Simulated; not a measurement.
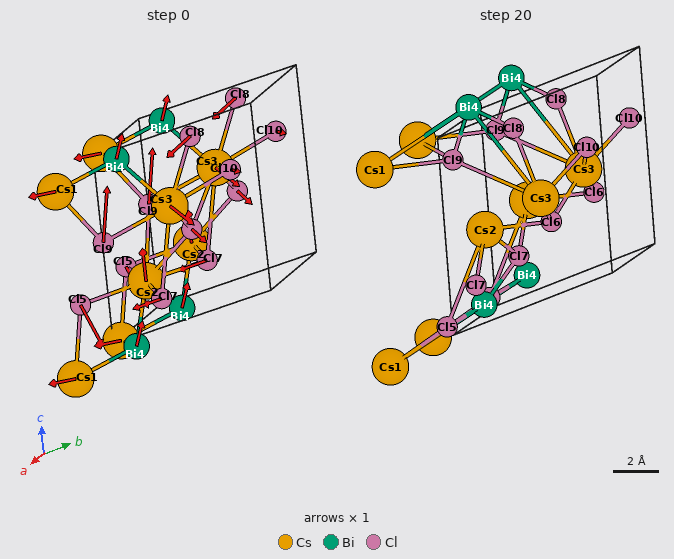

The structure of solid Cs₃BiCl₆ (built on the Pr3NF6-1 type type) before (left) and after (right) a relaxation, at one scale. The red arrows give the displacements (the part carried along by the change of the cell is left out), at their true length.

A ball-and-stick model of the cell of the calculation, repeated 2 × 1 × 1 with one cell outlined, seen slightly off an axis.

All numbers below come from an electronic-structure code, DFT, PBEsol, plane waves, PAW. Settings: plane-wave cutoff 420 eV; k-point mesh 4 × 4 × 2; occupations fermi dirac; smearing width 0.03 eV; no spin polarisation; cell and atoms relaxed; force threshold 0.01 eV/Å; at most 120 steps.

> Describe what moved and what it gained.

The run was cut off at its time limit before the relaxation converged, so the last structure is only a point on the way. The energy falls by 10.231 eV per cell of the calculation in 20 geometry steps. Largest force component: 1.2 eV/Å at the start, 0.3 eV/Å at the end. The pressure goes from −1.46 to −0.23 GPa. Cl9 moves most relative to the cell: 2.62 Å roughly along [−3 0 2]. Largest moves by element: Cl 2.62 Å, Cs 2.05 Å, Bi 1.27 Å. Cell: a 5.711 → 5.508 Å (−3.6 %), b 8.486 → 8.900 Å (+4.9 %), c 10.144 → 10.978 Å (+8.2 %), α 65.8° → 60.8°, β 75.5° → 69.9°, γ 89.7° → 85.5°. Volume +1.6 %. Some distances before and after: Cs2–Cl5 3.656 → 6.153 Å, Bi4–Cl7 5.065 → 2.711 Å, Cs3–Bi4 3.358 → 5.332 Å, Cs1–Bi4 3.449 → 5.330 Å. New near contacts form: Bi4–Cl8 (4.10 → 2.50 Å), Cs1–Cl6 (5.21 → 3.86 Å). Near contacts open: Cs2–Bi4 (3.32 → 4.41 Å), Cs2–Cl5 (3.66 → 6.15 Å), Cs2–Cl8 (3.57 → 5.08 Å), Cs2–Cl9 (3.57 → 5.01 Å). Among the angles between lasting bonds that change: Cl5–Cs1–Cl9 136.7° → 56.5°, Cl6–Cs2–Cl10 96.1° → 154.4°, Cl5–Cs3–Cl8 103.7° → 156.8°. The space group stays P1 (No. 1). Cost: 5.7 min on 4 threads of Intel(R) Xeon(R) Processor @ 2.70GHz (shared host), peak memory 1.1 GiB.
